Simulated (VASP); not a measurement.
```
Na Cl
1.0
     4.48375    0.00000    0.00000
    -2.24187    3.88304    0.00000
     0.00000    0.00000    7.83747
Na Cl
2 2
Direct
  0.66667 0.33333 0.75000
  0.33333 0.66667 0.25000
  0.00000 0.00000 0.75000
  0.00000 0.00000 0.25000
```

Space group P6₃/mmc; a generated structure, not necessarily the stable one.

These are results of Kohn-Sham DFT of a periodic cell, PBE with D3(BJ), VASP PAW PBE potentials, recommended (VASP), not measurements.

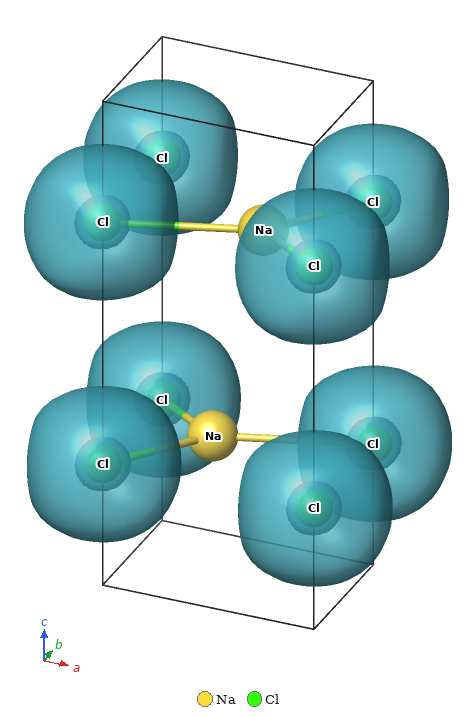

NaCl. Isosurface of the electron localisation function at 0.75 (cyan), seen slightly off an axis. Core shells and regions of very low density are left out. Sticks mark near contacts.

Core electrons are frozen (PAW), and the valence fields are smoothed inside the atomic spheres.

**Where are the electrons localised?**

The surface consists of two regions wrapped around Cl (the valence shell of each), counted in one cell of 4 atoms. Regions shared between cells count once.

Values along some short contacts:
Na–Cl (2.59 Å): the ELF peaks at about 0.90 in the valence shell of Cl, 0.8 Å from its nucleus, and falls to about 0 next to Na (a largely ionic contact).

The PBE+D3(BJ) single point behind this (4 atoms in its input) took 30 s of wall time on one MPI rank of Intel Xeon 6975P-C (Granite Rapids). The command was `mpirun -np 1 vasp_std > vasp.out`. The host was shared with other jobs, which can slow a run.
